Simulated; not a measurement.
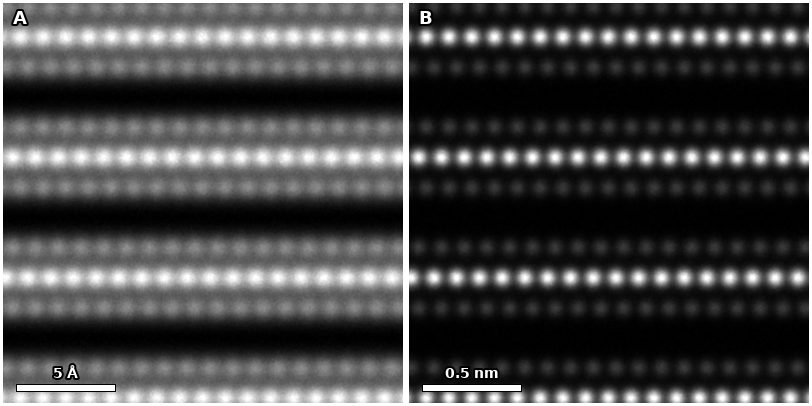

Two simulated images of the same area of ZrS₂ (R3m, No. 160) along [310], with a probe of 0.68 Å. One is incoherent Z contrast (Z^1.7 per atom), the other the projected potential of neutral atoms blurred by the probe (iDPC-like, thin sample). Brightness is counted from the darkest point of the image. Shot noise was added. Atomic positions: the geometry relaxed with DFT, r2SCAN+rVV10, plane waves, PAW; the starting structure was generated, so it need not be a known form of this composition.

Q: Which panel is which, and how can one tell?

B is the Z-contrast image and A the potential image. The columns of 1 S per repeat reach about 21 % of the brightest peak (1 Zr) in B but about 53 % in A, mainly since the potential grows much more slowly with atomic number.

Run time: the r2SCAN+rVV10 relaxation behind this (3 atoms in its input) took 2.6 min of wall time on 2 threads (processor not recorded). The program was a development build.
